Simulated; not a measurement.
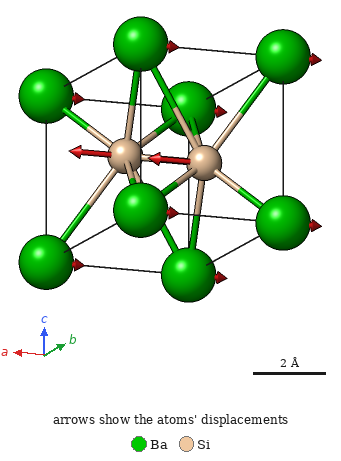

Lattice vibrations of crystalline BaSi$_{2}$ (a generated structure), space group P-3m1 (No. 164), at the zone centre. The optical levels lie at 135 (×2), 162, 195, 393 (×2) cm⁻¹. One mode is drawn. The red arrows give the relative displacements of the atoms. The picture is a ball-and-stick view of the cell of the calculation, seen from a free direction.

Computed with an electronic-structure code, DFT PBE, scalar-relativistic, plane waves, PAW. (plane-wave cutoff 420 eV; k-point mesh 12 × 12 × 10; occupations fermi dirac; smearing width 0.15 eV; no spin polarisation)

The frequencies depend somewhat on the k-mesh and the smearing.

Which of these frequencies is the drawn mode's?

Answer. The level at 135 cm⁻¹. This is the E_u mode (doubly degenerate; one member of the set is drawn), the lowest optical level, infrared-active by symmetry. The Si sublattice moves against the Ba sublattice, along a; the kinetic energy is shared as Si 71 %, Ba 29 %. The crystal is a metal, so free carriers screen the infrared response.

Timing: the PBE phonon run behind this needed 4.6 min of wall time on one thread of Arm Neoverse V2, with a peak memory of 1.3 GiB. Launch command: `dft run input.yaml --threads 1 --pin off --max-ram 2048MiB --backend cpu --events-out ev --progress --plain --runs-dir out`. The host was shared with other jobs. The program was a development build.
